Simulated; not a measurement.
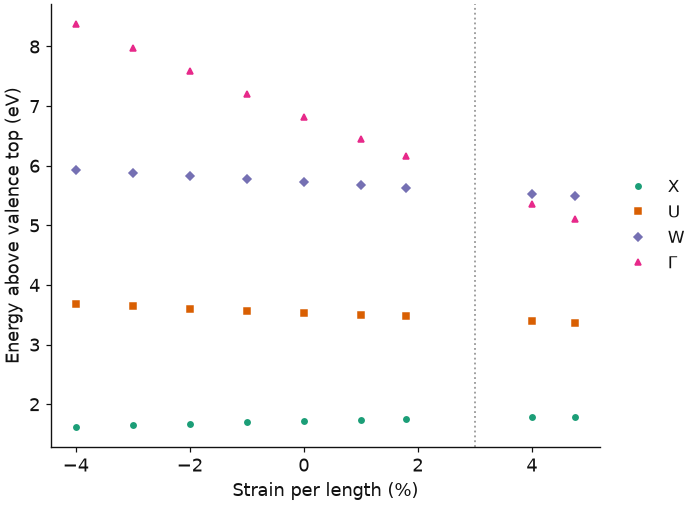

Lowest conduction level at each named k point, counted from the valence-band top at Γ. The names follow the standardised cell of this lattice; in reduced coordinates of the cell that was run, X is (−0.5, −0.5, 0), U is (−0.375, −0.375, 0.25) and W is (−0.5, −0.25, 0.25). One run is left out (dotted line).

System: zincblende SiC, space group F-43m, 2 atoms in the primitive cell, relaxed with r2SCAN; unstrained, cubic a = 4.356 Å. All lengths are scaled by the strain listed; symmetry fixes the atoms. Points keep the names and reduced coordinates of the unstrained primitive cell. r2SCAN, built-in PAW set, no spin polarisation, no spin-orbit coupling, 10×10×10 k mesh, 500 eV cutoff.

| strain | X (eV) | U (eV) | W (eV) | Γ (eV) |
| --- | --- | --- | --- | --- |
| −4 % | 1.62 | 3.67 | 5.92 | 8.37 |
| −3 % | 1.65 | 3.64 | 5.87 | 7.97 |
| −2 % | 1.67 | 3.60 | 5.82 | 7.58 |
| −1 % | 1.69 | 3.57 | 5.77 | 7.20 |
| 0 % | 1.71 | 3.53 | 5.72 | 6.82 |
| +1 % | 1.73 | 3.50 | 5.67 | 6.45 |
| +1.79 % | 1.75 | 3.47 | 5.63 | 6.16 |
| +4 % | 1.78 | 3.39 | 5.53 | 5.36 |
| +4.76 % | 1.79 | 3.37 | 5.50 | 5.10 |

Question: What does the missing run, at +3 %, give?

Answer: Fits through the other points give 1.76 eV at X (a straight line), 3.43 eV at U (a straight line), 5.58 eV at W (a straight line) and 5.72 eV at Γ (a parabola). The run itself gives 1.77, 3.43, 5.58 and 5.72 eV, within 0.01 eV of the estimates.

Question: How fast do the levels move with strain?

Answer: Straight lines through the points have slopes of +19 at X, −35 at U, −49 at W and −373 at Γ (meV for each 1 % of strain). The points bend away from straight lines by up to 0.04 eV, so these are means over the range.

The PAW data sets were made with another functional. LDA, GGA and most meta-GGA functionals understate gaps. The cell was built by a generator and needn't be a form met in nature.

Time and hardware: 10 timed runs behind this (r2SCAN single point; inputs of 2 atoms) needed 1.1 to 2.2 s of wall time each (median 1.4 s), on 2 to 4 threads of AMD EPYC 7R13 (Zen 3) or Arm Neoverse V1 (where recorded). Launch command of the longest: `dft run input.yaml --threads 2 --pin off --max-ram 2211MiB --backend cpu --events-out ev --progress --plain --runs-dir out`. Some hosts were shared, and the program was a development build.
